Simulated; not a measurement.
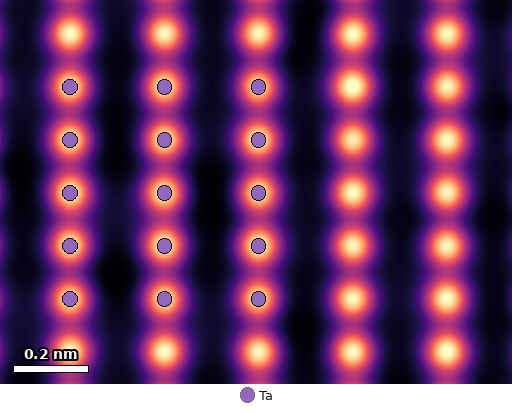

HAADF-like image of Ta (P6_3/mmc, No. 194) along [210]. The image is simulated as a sum over atoms of Z^1.7, blurred by a 0.99 Å probe (no channelling). The speckle of an amorphous layer was added. Model: the geometry relaxed with DFT, PBE, plane waves (420 eV) with PAW, scalar-relativistic; the starting structure was generated, so it need not be a known form of this composition.

Coloured dots in one corner mark the columns of the model.

**Describe what the image shows.**

The columns repeat on a rectangular net of 1.45 × 2.58 Å (plane group p2mm). All columns are alike (Ta). The shortest distance between visible columns is 1.45 Å in projection. Along the beam the structure repeats every 5.02 Å (by the cell; the image doesn't show it).

Timing: the PBE relaxation behind this (2 atoms in its input) took 21 s of wall time on one thread (processor not recorded). The program was a development build.
